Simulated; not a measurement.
# Si40H18 slab: levels of theory

Aim: for Si40H18 slab, compare levels of theory.

Program: an electronic-structure code. Level of theory: DFT PBE, scalar-relativistic, plane waves, PAW, and further levels as typed in the inputs. These are calculated values, not measurements.

**1. The starting structure**

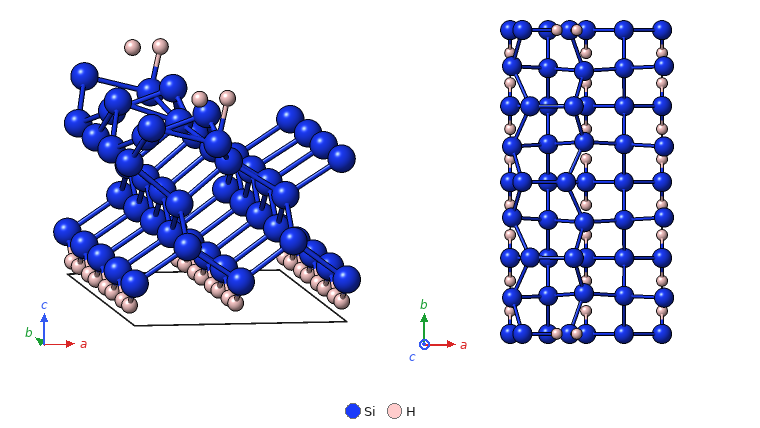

Start, viewed from the side (left, normal up) and from above (right); silicon blue, hydrogen pink. Atoms on the faces are drawn again on the opposite ones.

Structure file:

```
CELL_PARAMETERS angstrom
7.68059 0.00000 0.00000
0.00000 15.36119 0.00000
0.00000 0.00000 21.45100
ATOMIC_POSITIONS crystal
Si 0.08065 0.00029 0.65313
Si 0.13204 0.25104 0.61690
Si 0.08015 0.50022 0.65408
Si 0.13173 0.74933 0.61678
Si 0.39169 0.99995 0.62449
Si 0.41924 0.25024 0.65300
Si 0.36824 0.49983 0.61777
Si 0.41882 0.74938 0.65276
Si 0.01313 0.11913 0.58497
Si 0.01267 0.38334 0.58464
Si 0.01268 0.61694 0.58444
Si 0.01288 0.88134 0.58517
Si 0.48601 0.13421 0.58329
Si 0.48778 0.36775 0.58469
Si 0.48752 0.63194 0.58441
Si 0.48606 0.86564 0.58336
Si 0.25011 0.12513 0.51388
Si 0.24995 0.37523 0.51398
Si 0.24980 0.62468 0.51384
Si 0.24998 0.87478 0.51401
Si 0.75059 0.12536 0.52490
Si 0.75026 0.37518 0.52485
Si 0.75020 0.62482 0.52475
Si 0.75058 0.87468 0.52493
Si 0.24953 0.99993 0.45235
Si 0.25036 0.24988 0.45241
Si 0.24944 0.49990 0.45208
Si 0.25032 0.75011 0.45241
Si 0.74885 0.00001 0.45873
Si 0.75138 0.25014 0.45845
Si 0.74868 0.49998 0.45846
Si 0.75138 0.74990 0.45844
Si 0.00000 0.00000 0.39252
Si 0.00000 0.25000 0.39252
Si 0.00000 0.50000 0.39252
Si 0.00000 0.75000 0.39252
Si 0.50000 0.00000 0.39252
Si 0.50000 0.25000 0.39252
Si 0.50000 0.50000 0.39252
Si 0.50000 0.75000 0.39252
H 0.00000 0.92449 0.34963
H 0.00000 0.07551 0.34963
H 0.00000 0.17449 0.34963
H 0.00000 0.32551 0.34963
H 0.00000 0.42449 0.34963
H 0.00000 0.57551 0.34963
H 0.00000 0.67449 0.34963
H 0.00000 0.82551 0.34963
H 0.50000 0.92449 0.34963
H 0.50000 0.07551 0.34963
H 0.50000 0.17449 0.34963
H 0.50000 0.32551 0.34963
H 0.50000 0.42449 0.34963
H 0.50000 0.57551 0.34963
H 0.50000 0.67449 0.34963
H 0.50000 0.82551 0.34963
H 0.30688 0.00030 0.70004
H 0.43822 0.00014 0.70068
```

**2. Single point: Si40H18 slab, no spin**

A dipole layer in the vacuum cancels the field that periodic copies would set up if the slab's two faces differ.

Contents of input.yaml:

```yaml
crystal:
  lattice:
    - [7.680594, 0.0, 0.0]
    - [0.0, 15.361188, 0.0]
    - [0.0, 0.0, 21.451]
  atoms:
    - { symbol: Si, position: [0.0806489706, 0.0002872174, 0.6531275931] }
    - { symbol: Si, position: [0.1320391366, 0.2510376802, 0.616902522] }
    - { symbol: Si, position: [0.0801457544, 0.5002248524, 0.654077106] }
    - { symbol: Si, position: [0.1317300459, 0.7493330594, 0.6167846254] }
    - { symbol: Si, position: [0.3916948351, -5.48786e-05, 0.6244864109] }
    - { symbol: Si, position: [0.4192356737, 0.2502434708, 0.6530028437] }
    - { symbol: Si, position: [0.3682426125, 0.499831198, 0.6177744627] }
    - { symbol: Si, position: [0.4188222942, 0.749383381, 0.6527634143] }
    - { symbol: Si, position: [0.0131271097, 0.1191299136, 0.5849727752] }
    - { symbol: Si, position: [0.0126675098, 0.3833382548, 0.5846361475] }
    - { symbol: Si, position: [0.0126800089, 0.6169434942, 0.5844351778] }
    - { symbol: Si, position: [0.012881035, 0.8813352847, 0.5851672183] }
    - { symbol: Si, position: [0.4860138422, 0.1342062866, 0.5832904294] }
    - { symbol: Si, position: [0.4877811534, 0.3677472732, 0.5846904107] }
    - { symbol: Si, position: [0.4875177623, 0.6319410322, 0.5844124283] }
    - { symbol: Si, position: [0.4860639685, 0.8656383868, 0.5833592839] }
    - { symbol: Si, position: [0.2501085203, 0.1251307516, 0.5138797259] }
    - { symbol: Si, position: [0.2499456422, 0.3752295721, 0.5139839168] }
    - { symbol: Si, position: [0.2497960444, 0.6246836508, 0.5138363713] }
    - { symbol: Si, position: [0.2499833997, 0.8747807787, 0.5140050813] }
    - { symbol: Si, position: [0.7505867385, 0.1253584033, 0.5248964151] }
    - { symbol: Si, position: [0.7502568161, 0.3751836121, 0.5248502634] }
    - { symbol: Si, position: [0.7501983571, 0.6248161275, 0.5247525523] }
    - { symbol: Si, position: [0.7505823117, 0.8746828696, 0.5249318447] }
    - { symbol: Si, position: [0.249527836, -6.88749e-05, 0.4523461843] }
    - { symbol: Si, position: [0.2503588915, 0.2498778089, 0.4524086989] }
    - { symbol: Si, position: [0.2494408636, 0.4999031976, 0.4520751946] }
    - { symbol: Si, position: [0.2503242588, 0.7501131423, 0.4524096779] }
    - { symbol: Si, position: [0.7488515862, 1.38661e-05, 0.4587330661] }
    - { symbol: Si, position: [0.7513753494, 0.2501384659, 0.4584496294] }
    - { symbol: Si, position: [0.7486838909, 0.4999826185, 0.4584635681] }
    - { symbol: Si, position: [0.7513769117, 0.7498977293, 0.4584428232] }
    - { symbol: Si, position: [0.0, 0.0, 0.3925224931] }
    - { symbol: Si, position: [0.0, 0.25, 0.3925224931] }
    - { symbol: Si, position: [0.0, 0.5, 0.3925224931] }
    - { symbol: Si, position: [0.0, 0.75, 0.3925224931] }
    - { symbol: Si, position: [0.5, 0.0, 0.3925224931] }
    - { symbol: Si, position: [0.5, 0.25, 0.3925224931] }
    - { symbol: Si, position: [0.5, 0.5, 0.3925224931] }
    - { symbol: Si, position: [0.5, 0.75, 0.3925224931] }
    - { symbol: H, position: [0.0, -0.0755149927, 0.3496340497] }
    - { symbol: H, position: [0.0, 0.0755149927, 0.3496340497] }
    - { symbol: H, position: [0.0, 0.1744850073, 0.3496340497] }
    - { symbol: H, position: [0.0, 0.3255149927, 0.3496340497] }
    - { symbol: H, position: [0.0, 0.4244850073, 0.3496340497] }
    - { symbol: H, position: [0.0, 0.5755149927, 0.3496340497] }
    - { symbol: H, position: [0.0, 0.6744850073, 0.3496340497] }
    - { symbol: H, position: [0.0, 0.8255149927, 0.3496340497] }
    - { symbol: H, position: [0.5, -0.0755149927, 0.3496340497] }
    - { symbol: H, position: [0.5, 0.0755149927, 0.3496340497] }
    - { symbol: H, position: [0.5, 0.1744850073, 0.3496340497] }
    - { symbol: H, position: [0.5, 0.3255149927, 0.3496340497] }
    - { symbol: H, position: [0.5, 0.4244850073, 0.3496340497] }
    - { symbol: H, position: [0.5, 0.5755149927, 0.3496340497] }
    - { symbol: H, position: [0.5, 0.6744850073, 0.3496340497] }
    - { symbol: H, position: [0.5, 0.8255149927, 0.3496340497] }
    - { symbol: H, position: [0.3068810824, 0.0003035573, 0.7000446133] }
    - { symbol: H, position: [0.4382206637, 0.0001414604, 0.7006791292] }
scf:
  occupations: { method: gaussian, width: 0.05 }
output:
  forces: true
hamiltonian:
  xc: pbe
kpoints:
  mp_grid: { grid: [4, 2, 1] }
efield:
  axis: 3
  dipole_correction: true
```

On the command line:

```console
$ dft run input.yaml --threads 8 --pin off --max-ram 15360MiB --backend cpu --events-out ev --progress --plain --runs-dir out
```

Standard output, shortened:

```text
Warning: RAYON_NUM_THREADS=8 ignored (pool sized by the plan → 8); use --threads N
[...]
Pseudopotentials: kind: paw
Pseudopotential: Si, paw, valence charge 4, recommended cutoff 420 eV (normal), Si.paw
Pseudopotential: H, paw, valence charge 1, recommended cutoff 420 eV (normal), H.paw
Functional definition: PBE
[...]
Crystal: 58 atoms, lattice volume = 2530.854 Å³
Basis set: ecut = 420 eV, 49425 PW (Γ), exchange–correlation on 108×216×288 points (8 copies of the dense FFT grid, shifted against one another)
Bands: 147, of which v1, the nominal top of the filled ones, is band 89 counted from 1 (88 counted from 0)
Symmetry: 1 space group operations
Space group: P1 (ITA 1), of the structure as read, at distance tolerance 1.4e-4 Å
k-points: 6 of 8 (time reversal used)
[...]
SCF iter   1: F=—  HF=-25704.529002 eV  |F-HF|=—  |Δ(HF+E_count)|=         —  Δρ=2.46e-3  dr2=6.04e-1  ethr=1.77e-3  p=-0.286 e·Å  D=-2.05e-2 V/Å  ΔV_dip=0.44 eV  dr2_dipole=1.23e-1  V_vac-E_F(+/−)=4.82/4.38 eV  ⟨swp⟩=7.3  Hψ=4809  notcnv=0  defer=199
[...]
SCF iter  10: F=-25704.456811 eV  HF=-25704.456810 eV  |F-HF|=3.26e-8  |Δ(HF+E_count)|=   3.36e-7  Δρ=1.06e-6  dr2=4.39e-8  ethr=5.62e-11  p=-0.108 e·Å  D=-7.74e-3 V/Å  ΔV_dip=0.17 eV  dr2_dipole=6.28e-10  V_vac-E_F(+/−)=4.85/4.69 eV  ⟨swp⟩=24.5  Hψ=7634  notcnv=0
[...]
SCF converged after 10 iterations
Free energy (F): -25704.456811 eV
[...]
E sigma→0 (E₀):  -25704.456811 eV
Fermi energy:    -1.173487 eV
Dipole field:    D = -0.007732 V/Å  (p = -0.108147 e·Å, saw-weighted, corrected)
Work function:   Φ+ = 4.8547 eV   Φ− = 4.6888 eV
Levels:          The Fermi level and band energies are counted from a zero that moves with the ramp; work functions are not
[...]
--- Forces (eV/Å), atoms counted from 1 ---
  atom   1  Si    -0.00220209     0.00119273    -0.00616007
  atom   2  Si    -0.04004143     0.03400298     0.03963167
  atom   3  Si    -0.06624242    -0.00116673     0.09202380
  atom   4  Si    -0.04265777    -0.04001785     0.03975024
  atom   5  Si     0.01845062     0.00189195     0.01014729
  atom   6  Si     0.06667981    -0.00217513     0.13627184
  atom   7  Si     0.07123461     0.00564247     0.01978235
  atom   8  Si     0.07273693     0.00472727     0.14353423
[...]
--- Band table (eV; the first three rows and the last of 6) ---
[...]
```

Wall time 46 s (8 threads of Intel Xeon Platinum 8259CL at 2.50GHz (Skylake/Cascade Lake), shared host); peak memory 6.9 GiB.

**3. Single point: LDA**

Changes to input.yaml since step 2:

```diff
@@ -69,3 +69,3 @@
 hamiltonian:
-  xc: pbe
+  xc: lda
 kpoints:
```

On the command line:

```console
$ dft run input.yaml --threads 8 --pin off --max-ram 15360MiB --backend cpu --events-out ev --progress --plain --runs-dir out
```

Standard output, shortened:

```text
Warning: RAYON_NUM_THREADS=8 ignored (pool sized by the plan → 8); use --threads N
[...]
Pseudopotentials: kind: paw
Pseudopotential: Si, paw, valence charge 4, recommended cutoff 420 eV (normal), Si.paw
Pseudopotential: H, paw, valence charge 1, recommended cutoff 420 eV (normal), H.paw
Functional definition: SPW92
[...]
Crystal: 58 atoms, lattice volume = 2530.854 Å³
Basis set: ecut = 420 eV, 49425 PW (Γ)
Bands: 147, of which v1, the nominal top of the filled ones, is band 89 counted from 1 (88 counted from 0)
Symmetry: 1 space group operations
Space group: P1 (ITA 1), of the structure as read, at distance tolerance 1.4e-4 Å
k-points: 6 of 8 (time reversal used)
[...]
SCF converged after 11 iterations
Free energy (F): -24611.293568 eV
[...]
E sigma→0 (E₀):  -24611.293568 eV
Fermi energy:    -1.344952 eV
Dipole field:    D = -0.007676 V/Å  (p = -0.107356 e·Å, saw-weighted, corrected)
Work function:   Φ+ = 5.0108 eV   Φ− = 4.8462 eV
Levels:          The Fermi level and band energies are counted from a zero that moves with the ramp; work functions are not
[...]
--- Forces (eV/Å), atoms counted from 1 ---
  atom   1  Si     0.10544889     0.00085945    -0.26583207
  atom   2  Si     0.03160702     0.02557648    -0.09733325
  atom   3  Si     0.04922020    -0.00166233    -0.23807531
  atom   4  Si     0.02968619    -0.03136652    -0.09707809
  atom   5  Si    -0.03553438     0.00218135    -0.10219362
  atom   6  Si    -0.05061705    -0.01079846    -0.19234484
  atom   7  Si    -0.00385815     0.00500867    -0.11563718
  atom   8  Si    -0.04531266     0.01378850    -0.18581987
[...]
--- Band table (eV; the first three rows and the last of 6) ---
[...]
```

Run time: 50 s. Hardware: 8 threads of Intel Xeon Platinum 8259CL at 2.50GHz (Skylake/Cascade Lake), shared host; peak memory 6.7 GiB.

**4. Single point: RPBE**

Changes to input.yaml since step 3:

```diff
@@ -69,3 +69,3 @@
 hamiltonian:
-  xc: lda
+  xc: rpbe
 kpoints:
```

On the command line:

```console
$ dft run input.yaml --threads 8 --pin off --max-ram 15360MiB --backend cpu --events-out ev --progress --plain --runs-dir out
```

Standard output, shortened:

```text
[...]
SCF converged after 10 iterations
Free energy (F): -25830.986712 eV
[...]
E sigma→0 (E₀):  -25830.986712 eV
Fermi energy:    -1.097015 eV
Dipole field:    D = -0.008487 V/Å  (p = -0.118696 e·Å, saw-weighted, corrected)
Work function:   Φ+ = 4.7985 eV   Φ− = 4.6166 eV
Levels:          The Fermi level and band energies are counted from a zero that moves with the ramp; work functions are not
[...]
--- Forces (eV/Å), atoms counted from 1 ---
  atom   1  Si    -0.04754368     0.00127563     0.10371297
  atom   2  Si    -0.06192590     0.03779733     0.09600616
  atom   3  Si    -0.11337261    -0.00101892     0.23454321
  atom   4  Si    -0.06486340    -0.04389709     0.09610175
  atom   5  Si     0.03405589     0.00175798     0.04917292
  atom   6  Si     0.11515227     0.00267645     0.27788685
  atom   7  Si     0.09470726     0.00594827     0.07522585
  atom   8  Si     0.12158971    -0.00012098     0.28551807
[...]
--- Band table (eV; the first three rows and the last of 6) ---
[...]
```

Run time: 44 s. Hardware: 8 threads of Intel Xeon Platinum 8259CL at 2.50GHz (Skylake/Cascade Lake), shared host; peak memory 6.9 GiB.

**5. Single point: PBE+D3(BJ)**

Changes to input.yaml since step 4:

```diff
@@ -69,3 +69,4 @@
 hamiltonian:
-  xc: rpbe
+  xc: pbe
+  dispersion: d3bj
 kpoints:
```

On the command line:

```console
$ dft run input.yaml --threads 8 --pin off --max-ram 15360MiB --backend cpu --events-out ev --progress --plain --runs-dir out
```

Standard output, shortened:

```text
[...]
SCF converged after 10 iterations
Free energy (F): -25714.522610 eV
[...]
E sigma→0 (E₀):  -25714.522610 eV
Fermi energy:    -1.173487 eV
Dipole field:    D = -0.007732 V/Å  (p = -0.108147 e·Å, saw-weighted, corrected)
Work function:   Φ+ = 4.8547 eV   Φ− = 4.6888 eV
Levels:          The Fermi level and band energies are counted from a zero that moves with the ramp; work functions are not
[...]
--- Forces (eV/Å), atoms counted from 1 ---
  atom   1  Si    -0.02719201     0.00116188    -0.09687089
  atom   2  Si    -0.19401374     0.02566829     0.18022491
  atom   3  Si    -0.11450600    -0.00103516     0.02405558
  atom   4  Si    -0.19590089    -0.03492453     0.18105247
  atom   5  Si     0.04212030     0.00180384    -0.10429381
  atom   6  Si     0.11227322    -0.01264094     0.06962485
  atom   7  Si     0.22250237     0.00678053     0.14984121
  atom   8  Si     0.11772584     0.01479186     0.07668730
[...]
--- Band table (eV; the first three rows and the last of 6) ---
[...]
```

It took 43 s on 8 threads of Intel Xeon Platinum 8259CL at 2.50GHz (Skylake/Cascade Lake), shared host; peak memory 6.9 GiB.

**6. Single point: r2SCAN**

Changes to input.yaml since step 5:

```diff
@@ -69,4 +69,3 @@
 hamiltonian:
-  xc: pbe
-  dispersion: d3bj
+  xc: r2scan
 kpoints:
```

On the command line:

```console
$ dft run input.yaml --threads 8 --pin off --max-ram 15360MiB --backend cpu --events-out ev --progress --plain --runs-dir out
```

Standard output, shortened:

```text
Warning: RAYON_NUM_THREADS=8 ignored (pool sized by the plan → 8); use --threads N
[...]
Pseudopotentials: kind: paw
Pseudopotential: Si, paw, valence charge 4, recommended cutoff 500 eV (meta_gga), Si.paw
Pseudopotential: H, paw, valence charge 1, recommended cutoff 500 eV (meta_gga), H.paw
Functional definition: r2SCAN
[...]
Crystal: 58 atoms, lattice volume = 2530.854 Å³
Basis set: ecut = 500 eV, 64127 PW (Γ), exchange–correlation on 240×480×640 points (64 copies of the dense FFT grid, shifted against one another)
Bands: 147, of which v1, the nominal top of the filled ones, is band 89 counted from 1 (88 counted from 0)
Symmetry: 1 space group operations
Space group: P1 (ITA 1), of the structure as read, at distance tolerance 1.4e-4 Å
k-points: 6 of 8 (time reversal used)
[...]
SCF converged after 10 iterations
Free energy (F): -25834.343112 eV
[...]
E sigma→0 (E₀):  -25834.343112 eV
Fermi energy:    -1.227175 eV
Dipole field:    D = -0.010362 V/Å  (p = -0.144924 e·Å, saw-weighted, corrected)
Work function:   Φ+ = 4.9596 eV   Φ− = 4.7373 eV
Levels:          The Fermi level and band energies are counted from a zero that moves with the ramp; work functions are not
[...]
--- Forces (eV/Å), atoms counted from 1 ---
  atom   1  Si     0.07460521     0.00057766    -0.17217178
  atom   2  Si    -0.05303501     0.03623771     0.10240331
  atom   3  Si     0.02621436    -0.00212115    -0.10428431
  atom   4  Si    -0.05480094    -0.04203867     0.10345191
  atom   5  Si     0.05319021     0.00285089     0.24414879
  atom   6  Si    -0.02494467    -0.00300355    -0.06166160
  atom   7  Si     0.08940266     0.00606414     0.06976876
  atom   8  Si    -0.01852668     0.00719470    -0.05308113
[...]
--- Band table (eV; the first three rows and the last of 6) ---
[...]
```

It took 99 s on 8 threads of Intel Xeon Platinum 8259CL at 2.50GHz (Skylake/Cascade Lake), shared host; peak memory 11 GiB.

**7. Single point: r2SCAN+rVV10**

Changes to input.yaml since step 6:

```diff
@@ -70,2 +70,3 @@
   xc: r2scan
+  dispersion: rvv10
 kpoints:
```

On the command line:

```console
$ dft run input.yaml --threads 8 --pin off --max-ram 15360MiB --backend cpu --events-out ev --progress --plain --runs-dir out
```

Standard output, shortened:

```text
Warning: RAYON_NUM_THREADS=8 ignored (pool sized by the plan → 8); use --threads N
[...]
Pseudopotentials: kind: paw
Pseudopotential: Si, paw, valence charge 4, recommended cutoff 500 eV (meta_gga), Si.paw
Pseudopotential: H, paw, valence charge 1, recommended cutoff 500 eV (meta_gga), H.paw
Functional definition: r2SCAN+rVV10
[...]
Crystal: 58 atoms, lattice volume = 2530.854 Å³
Basis set: ecut = 500 eV, 64127 PW (Γ), exchange–correlation on 256×512×720 points (64 copies of the dense FFT grid, shifted against one another)
Bands: 147, of which v1, the nominal top of the filled ones, is band 89 counted from 1 (88 counted from 0)
Symmetry: 1 space group operations
Space group: P1 (ITA 1), of the structure as read, at distance tolerance 1.4e-4 Å
k-points: 6 of 8 (time reversal used)
[...]
rVV10 density: all electrons in the spheres
[...]
SCF converged after 10 iterations
Free energy (F): -25813.385496 eV
[...]
E sigma→0 (E₀):  -25813.385496 eV
Fermi energy:    -1.238705 eV
Dipole field:    D = -0.010799 V/Å  (p = -0.151037 e·Å, saw-weighted, corrected)
Work function:   Φ+ = 4.9816 eV   Φ− = 4.7500 eV
Levels:          The Fermi level and band energies are counted from a zero that moves with the ramp; work functions are not
[...]
--- Forces (eV/Å), atoms counted from 1 ---
  atom   1  Si     0.06243136     0.00065634    -0.18149909
  atom   2  Si    -0.05748135     0.03476072     0.09346557
  atom   3  Si     0.02042064    -0.00201267    -0.11032670
  atom   4  Si    -0.05932211    -0.04057157     0.09448114
  atom   5  Si     0.05758134     0.00277355     0.21738255
  atom   6  Si    -0.01859569    -0.00510674    -0.06634627
  atom   7  Si     0.09282672     0.00601099     0.06090256
  atom   8  Si    -0.01224242     0.00906678    -0.05786125
[...]
--- Band table (eV; the first three rows and the last of 6) ---
[...]
```

Wall time 3.6 min (8 threads of Intel Xeon Platinum 8259CL at 2.50GHz (Skylake/Cascade Lake), shared host); peak memory 10 GiB.

**8. The runs side by side**

```
step         level  energy (eV)  gap on the mesh (eV)     time
   2           PBE   -25704.457                  0.51     46 s
   3           LDA   -24611.294                  0.46     50 s
   4          RPBE   -25830.987                  0.54     44 s
   5    PBE+D3(BJ)   -25714.523                  0.51     43 s
   6        r2SCAN   -25834.343                  0.65     99 s
   7  r2SCAN+rVV10   -25813.385                  0.64  3.6 min
```

Totals of different systems or levels have different zeros; only balanced differences at one level mean anything.

The gap on the mesh runs from 0.46 eV with LDA to 0.65 eV with r2SCAN. Near these geometries the D3 coefficients change with coordination, as the log warns; steps in energy, slope or pressure can stem from that.

These are semilocal Kohn-Sham gaps, which aren't the measured quantity. Such gaps usually fall short of the measured ones.
